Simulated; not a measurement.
**SnS: single-point calculation**

The run: single-point calculation of SnS (Pnma, 8 atoms in the cell). Method and program: DFT PBE+D3(BJ), scalar-relativistic, plane waves, PAW, no spin polarisation.

The structure was built on a prototype by a generator; it need not be a known phase. Figures and captions count atoms from 1; the log counts them from 0 in places.

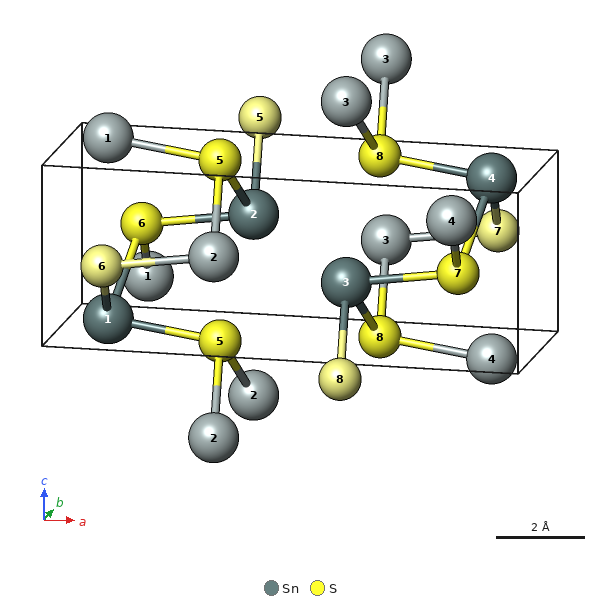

**Figure 1.** The structure (ball-and-stick view of the cell of the calculation, seen slightly off an axis; neighbours outside the cell are drawn fainter; atoms are numbered from 1 in the order of the input). Near neighbours in the crystal (not all of them lie inside the picture): Sn has 3 S at 2.64 to 2.68 Å; S has 3 Sn at 2.64 to 2.68 Å.

Input:
```yaml
crystal:
  lattice:
    - [11.1494879521, 0.0, 0.0]
    - [0.0, 4.0007898219, 0.0]
    - [0.0, 0.0, 4.2596844925]
  atoms:
    - { symbol: Sn, position: [0.1183841678, 0.25, 0.1115315457] }
    - { symbol: Sn, position: [0.3816158322, 0.75, 0.6115315457] }
    - { symbol: Sn, position: [0.6183841678, 0.25, 0.3884684543] }
    - { symbol: Sn, position: [0.8816158322, 0.75, 0.8884684543] }
    - { symbol: S, position: [0.3529697239, 0.25, 0.0246271759] }
    - { symbol: S, position: [0.1470302761, 0.75, 0.5246271759] }
    - { symbol: S, position: [0.8529697239, 0.25, 0.4753728241] }
    - { symbol: S, position: [0.6470302761, 0.75, 0.9753728241] }
basis:
  ecutwfc: 420
kpoints:
  mp_grid: { grid: [4, 8, 6] }
  band_path:
    path:
      - [0.0, 0.0, 0.0]
      - [0.5, 0.0, 0.0]
      - [0.5, 0.5, 0.0]
      - [0.0, 0.5, 0.0]
      - [0.0, 0.0, 0.5]
      - [0.5, 0.0, 0.5]
      - [0.5, 0.5, 0.5]
      - [0.0, 0.5, 0.5]
      - [0.0, 0.0, 0.440104]
      - [0.0, 0.31901, 0.0]
    npoints: 1
hamiltonian:
  xc: pbe
  dispersion: d3bj
scf:
  occupations: { method: gaussian, width: 0.02 }
  n_extra_bands: 7
output:
  forces: true
  stress: true
  eigenvalues: true
  write_density: true
  write_potential: true
  elf: true
  volumetric_format: npy
```

Run as:
```bash
dft run input.yaml --threads 4 --pin off --max-ram 10240MiB --backend cpu --events-out ev --progress --plain --runs-dir out
```

Output:
```
scf.n_extra_bands = 7 over 40 filled bands (N_el = 80.0): the run solves 47 bands
Engine: dft, x86_64-unknown-linux-gnu
Pseudopotentials: kind: paw
Pseudopotential: Sn, paw, valence charge 14, recommended cutoff 420 eV (normal), Sn.paw
Pseudopotential: S, paw, valence charge 6, recommended cutoff 420 eV (normal), S.paw
Functional definition: PBE
  parameter kappa = 0.804
  parameter beta = 0.06672455060314922
  exchange = pbe_x(kappa = kappa, mu = beta*pi^2/3)
  correlation = pbe_c(beta = beta)
Crystal: 8 atoms, lattice volume = 190.011 Å³
Basis set: ecut = 420 eV, 3703 PW (Γ), exchange–correlation on 150×54×60 points (8 copies of the dense FFT grid, shifted against one another)
Bands: 47, of which v1, the nominal top of the filled ones, is band 40 counted from 1 (39 counted from 0)
Symmetry: 8 space group operations
Space group: Pnma (ITA 62), of the structure as read, at distance tolerance 5.7e-5 Å
k-points: 60 of 192
Non-local potential: Sn, projectors of the file, l = 0: 2, l = 1: 2, l = 2: 2, l = 3: 2
Non-local potential: S, projectors of the file, l = 0: 2, l = 1: 2, l = 2: 2
PAW form: soft (Blöchl's): semilocal exchange-correlation on the pseudo side does not see the compensation charge
PAW one-centre angular grid: Sn, 590 points (default); XC on 64 Gauss nodes
PAW one-centre angular grid: S, 110 points (default); XC on 64 Gauss nodes
Initial density: superposition of atomic densities (neutral atoms: chi_scale 0, normalization atom), corrected by the library's trained network
Initial wavefunctions: pseudopotential atomic-orbital guess
Functional: x = pbe(κ = 0.804, μ = 0.2195149727645171), c = pbe(β = 0.06672455060314922)
SCF iter   1: F=—  HF=-27711.430785 eV  |F-HF|=—  |Δ(HF+E_count)|=         —  Δρ=1.66e-3  dr2=6.04e-3  ethr=1.77e-3  ⟨swp⟩=8.0  Hψ=11876  notcnv=0  defer=3
preconditioner: auto → Resta (q_TF=auto, 2.362 Å⁻¹)  ε∞=3.2  [insulator: Δε(μ)=0.844 eV  Ē_g=16.103 eV  σ=0.020 eV  W_gap=1.00  n_scr=48 (ndim 8)  ℏωp=24.1 eV  f_vac=0.000  D(μ)=0.00/eV (n_scr^D=0)  ε∞_Penn≈3.2]
SCF iter   2: F=—  HF=-27711.427600 eV  |F-HF|=—  |Δ(HF+E_count)|=   3.19e-3  Δρ=7.58e-4  dr2=8.00e-4  ethr=7.55e-6  ⟨swp⟩=2.4  Hψ=6019  notcnv=0  defer=139
SCF iter   3: F=—  HF=-27711.427930 eV  |F-HF|=—  |Δ(HF+E_count)|=   3.30e-4  Δρ=3.54e-4  dr2=1.51e-4  ethr=1.00e-6  ⟨swp⟩=2.2  Hψ=5003  notcnv=0  defer=139
SCF iter   4: F=—  HF=-27711.428093 eV  |F-HF|=—  |Δ(HF+E_count)|=   1.63e-4  Δρ=8.01e-5  dr2=8.78e-6  ethr=1.88e-7  ⟨swp⟩=2.0  Hψ=3641  notcnv=0  defer=139
SCF iter   5: F=—  HF=-27711.428093 eV  |F-HF|=—  |Δ(HF+E_count)|=   4.89e-7  Δρ=1.16e-5  dr2=2.03e-7  ethr=1.10e-8  ⟨swp⟩=3.0  Hψ=5081  notcnv=0  defer=139
SCF iter   6: F=-27711.428093 eV  HF=-27711.428093 eV  |F-HF|=8.69e-9  |Δ(HF+E_count)|=   1.38e-7  Δρ=3.62e-6  dr2=1.93e-8  ethr=1.25e-10  ⟨swp⟩=14.2  Hψ=20833  notcnv=0
SCF 1 converged in 6 iterations: F = -27711.428093 eV  dr2 = 1.93e-8
  greatest PAW one-centre occupation: 0.992 electrons in one spin orbital (limit 2), on the Sn atom at site 3 (counted from 0), in its partial waves of l = 2
NSCF: frozen V_eff on 10 k-points
SCF converged after 6 iterations
Free energy (F): -27711.428093 eV
Harris-Foulkes:  -27711.428093 eV  (|F-HF|=8.69e-9)
Internal energy: -27711.428093 eV  (E = F + TS)
E sigma→0 (E₀):  -27711.428093 eV
Fermi energy:    8.947163 eV
--- Per-component energies (eV) ---
  E_band       = -385.992849
  E_kinetic    = 1169.330579
  E_local      = -4213.180173  (includes V_loc(G=0)·N_el)
  E_nonlocal   = -16.219664
  E_hartree    = 2417.276986
  E_xc         = -1921.716337
  E_vxc        = -736.565036  (∫ρ·V_xc dr)
  E_paw        = -18936.197852  (= ΣΔE_a)
  E_vpaw       = -1423.913289  (= ΣTr[D̂ρ^β])
  E_aug_tail   = 0.000005  (compensation charges beyond the density's cutoff)
  E_ewald      = -6207.942743
  E_disp       = -2.778893  (pairwise vdW)
  E_smearing   = -0.000000  (= −TS)
  E_closure    = 0.000000  (closes the sum)
  Σ components = -27711.428093   (vs F -27711.428093, Δ=0.00e0)
--- Forces (eV/Å), atoms counted from 1 ---
  atom   1  Sn    -0.00009181     0.00000000    -0.00096734
  atom   2  Sn     0.00009181     0.00000000    -0.00096734
  atom   3  Sn    -0.00009181     0.00000000     0.00096734
  atom   4  Sn     0.00009181     0.00000000     0.00096734
  atom   5  S     -0.00048490     0.00000000     0.00254523
  atom   6  S      0.00048490     0.00000000     0.00254523
  atom   7  S     -0.00048490     0.00000000    -0.00254523
  atom   8  S      0.00048490     0.00000000    -0.00254523
  max |Σ_I F_I| component: 2.17e-19 eV/Å
--- Stress (GPa, compression-positive) ---
        0.000636       0.000000       0.000000
        0.000000      -0.009944       0.000000
        0.000000       0.000000      -0.003747
  P = ⅓ Tr σ = -0.0044 GPa (-0.044 kbar)
--- Band table (eV; the first three rows and the last of 60) ---
  k-point 0: bands = ["-12.7874", "-12.7688", "-12.7665", "-12.7598", "-12.7538", "-12.7488", "-12.7487", "-12.7462", "-12.7454", "-12.7434", "-12.7400", "-12.7354", "-12.7267", "-12.7199", "-12.7013", "-12.6981", "-12.6877", "-12.6860", "-12.6763", "-12.6637", "-5.3562", "-4.9908", "-4.1234", "-3.5631", "1.3139", "2.5131", "2.8681", "3.8254", "3.8403", "4.9201", "4.9441", "5.0059", "5.3639", "5.4286", "6.0137", "6.3838", "6.5911", "7.2656", "7.7383", "7.8901", "9.3729", "11.6131", "11.6466", "11.6767", "11.9972", "12.2686", "12.8985"]
  k-point 1: bands = ["-12.7852", "-12.7671", "-12.7668", "-12.7587", "-12.7560", "-12.7527", "-12.7471", "-12.7462", "-12.7423", "-12.7415", "-12.7386", "-12.7356", "-12.7250", "-12.7200", "-12.7021", "-12.6964", "-12.6894", "-12.6869", "-12.6754", "-12.6646", "-5.2191", "-4.8651", "-4.0953", "-3.5929", "0.8735", "2.1909", "2.4662", "3.1739", "3.5875", "5.0834", "5.0979", "5.5219", "5.6265", "6.1197", "6.1202", "6.6441", "6.7489", "7.4500", "7.8202", "7.9129", "9.5252", "10.6787", "11.5558", "11.7134", "11.7145", "11.9262", "12.7069"]
  k-point 2: bands = ["-12.7796", "-12.7687", "-12.7635", "-12.7598", "-12.7581", "-12.7579", "-12.7487", "-12.7454", "-12.7429", "-12.7368", "-12.7339", "-12.7296", "-12.7240", "-12.7197", "-12.7014", "-12.6934", "-12.6934", "-12.6888", "-12.6730", "-12.6668", "-4.8493", "-4.5246", "-4.1208", "-3.7447", "0.3106", "1.2371", "1.7519", "2.4566", "3.8622", "5.3050", "5.5736", "5.9385", "6.2885", "6.3766", "6.4685", "6.6700", "7.1757", "7.9008", "8.0494", "8.4720", "9.6523", "10.2269", "10.3797", "10.5872", "11.1552", "11.3847", "11.6167"]
  k-point 59: bands = ["-12.7841", "-12.7841", "-12.7841", "-12.7841", "-12.7481", "-12.7481", "-12.7481", "-12.7481", "-12.7303", "-12.7303", "-12.7303", "-12.7303", "-12.7053", "-12.7053", "-12.7053", "-12.7053", "-12.6767", "-12.6767", "-12.6767", "-12.6767", "-3.7704", "-3.7704", "-3.7704", "-3.7704", "1.7865", "1.7865", "1.7865", "1.7865", "3.7193", "3.7193", "3.7193", "3.7193", "4.5555", "4.5555", "4.5555", "4.5555", "6.8091", "6.8091", "6.8091", "6.8091", "11.1464", "11.1464", "11.1464", "11.1464", "13.1994", "13.1994", "13.1994"]
```

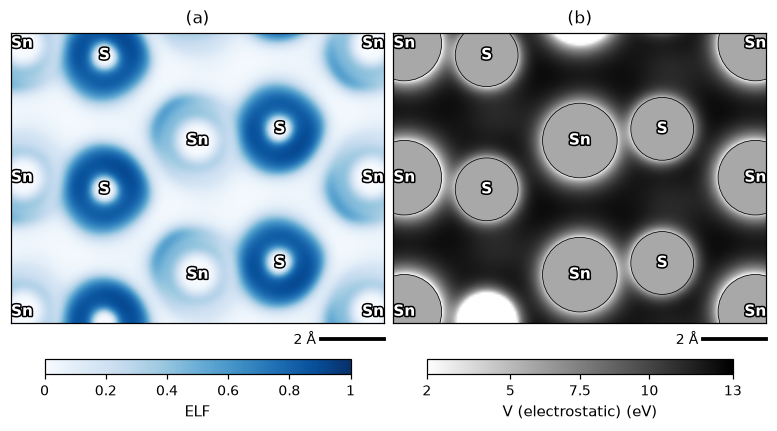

**Figure 2.** (a) electron localisation function; (b) electrostatic potential (local pseudopotential plus Hartree) felt by an electron on the (010) plane of the conventional cell. Grey discs, where drawn, cover atomic cores. The section cuts through Sn and S sites. Sn–S (2.64 Å): the ELF is about 0.50 at the midpoint. Outside the cores the potential energy rises away from the atoms and is highest about 1.9 Å from the nearest atoms; outside the discs it spans about 10 eV, and its zero is arbitrary. In a PAW calculation such maps are meaningful between the atoms, not at the nuclei.

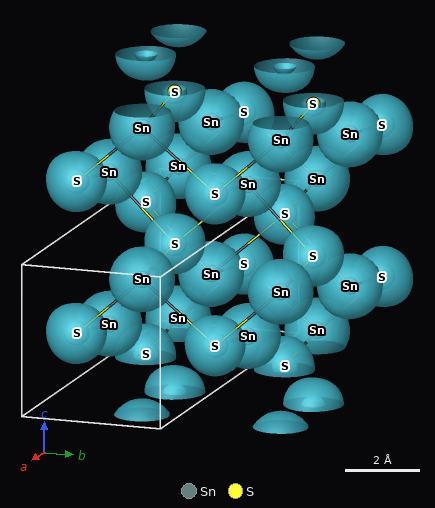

**Figure 3.** Isosurface of the valence electron density at 0.8 e/Å³ (cyan), seen slightly off an axis. Sticks mark near contacts. The outline is the cell set on symmetry axes. At this value the density breaks into separate islands; it holds about 60 % of the electrons treated as valence (semicore included). It is pinched off along the Sn–S (2.64 Å) and Sn–S (2.68 Å) contacts. On the grid the lowest density along these lines, outside the cores, is 0.37 e/Å³ (Sn–S, 2.64 Å) and 0.35 e/Å³ (Sn–S, 2.68 Å).

Summary:

| quantity | value |
| --- | --- |
| outcome | converged |
| space group (tolerance 0.01 Å) | Pnma (62) |
| electrons treated | 80 |
| free energy | −27711.4281 eV |
| Fermi energy | 8.947 eV |
| gap on the k-point mesh | 0.85 eV |
| gap on the band path | 0.65 eV |
| pressure | 0.00 GPa |
| largest force (length of the vector) | 0.003 eV/Å |
| hardware | 4 threads of Intel Xeon @ 2.50GHz (Skylake/Cascade Lake), 189 GiB of memory available, shared host |
| wall time | 21 s (CPU time 76 s) |
| peak memory | 0.79 GiB |
